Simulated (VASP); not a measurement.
The VASP input:

POSCAR:
```
CuO
1.0
    2.8363251100      0.0000000000      0.0000000000
   -1.4181625500      2.4563296000      0.0000000000
    0.0000000000      0.0000000000      2.7681127800
Cu O
1 1
Direct
    0.0000000000      0.0000000000      0.0000000000
    0.6666666667      0.3333333333      0.5000000000
```

INCAR.step1:
```
SYSTEM = CuO
  PREC = Accurate
  ENCUT = 520
  EDIFF = 1E-6
  ISMEAR = 0
  SIGMA = 0.02
  LREAL = .FALSE.
  LASPH = .TRUE.
  NELM = 80
  ALGO = Normal
  ISIF = 2
  LWAVE = .FALSE.
  LCHARG = .TRUE.
  LMAXMIX = 4
  GGA = PE
```

KPOINTS.step1:
```
Automatic mesh
0
G
  11 11 10
  0 0 0
```

INCAR.step2:
```
SYSTEM = CuO
  PREC = Accurate
  ENCUT = 520
  EDIFF = 1E-6
  ISMEAR = -5
  SIGMA = 0.02
  LREAL = .FALSE.
  LASPH = .TRUE.
  NELM = 80
  ALGO = Normal
  ISIF = 2
  LWAVE = .FALSE.
  LCHARG = .FALSE.
  LMAXMIX = 4
  GGA = PE
  LORBIT = 11
  NEDOS = 2001
  ICHARG = 11
```

KPOINTS.step2:
```
Automatic mesh
0
G
  17 17 15
  0 0 0
```

System: CuO, space group P-6m2, 2 atoms in the cell.

Level of theory: PBE, VASP PAW PBE potentials, release 64 (Cu, O), no spin polarisation, no spin-orbit coupling, 11×11×10 k mesh in the self-consistent step, 520 eV cutoff, Gaussian smearing of 0.02 eV; code VASP 6.6.1.

What does the calculation give for the electronic structure?

It is a metal. The density of states at the Fermi level is about 2.6 per eV and cell (mean within 0.25 eV), or 1.3 per atom. By projected weight, the states within 0.3 eV of the Fermi level are Cu d (59 %) and O p (39 %). The tallest peak in the window is at −1.4 eV; by projected weight it is Cu d almost alone (inside the spheres).

The density of states was taken on a 17×17×15 mesh with the tetrahedron method. An odd number of electrons without spin polarisation forces a metal; a magnetic or distorted state may lie lower. The run has no spin polarisation, though such a crystal can be magnetic. Semilocal functionals often make such compounds metallic where correlation or magnetic order opens a gap, which also shifts bond lengths. The usual form of CuO is monoclinic. The cell was built from a pattern and not relaxed, so its bond lengths can be off.

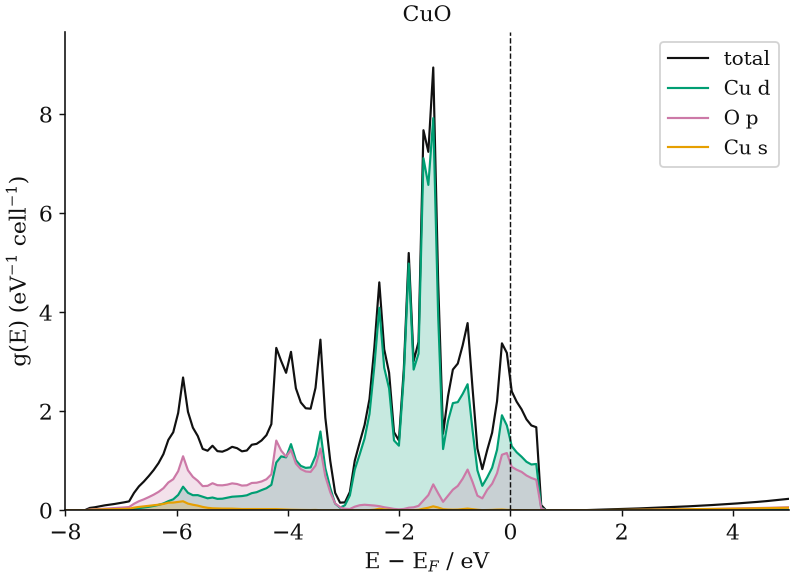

Density of states. Energies are counted from the Fermi level. The partial curves are projected inside the PAW spheres; the rest of the total lies in parts that aren't drawn and between the spheres.

The VASP run behind this (2 atoms in its input) took 21 s (wall time) on one MPI rank of Intel Xeon 6975P-C (Granite Rapids). Launch command: `mpirun -np 1 vasp_std > vasp.out`. The host was shared with other jobs.
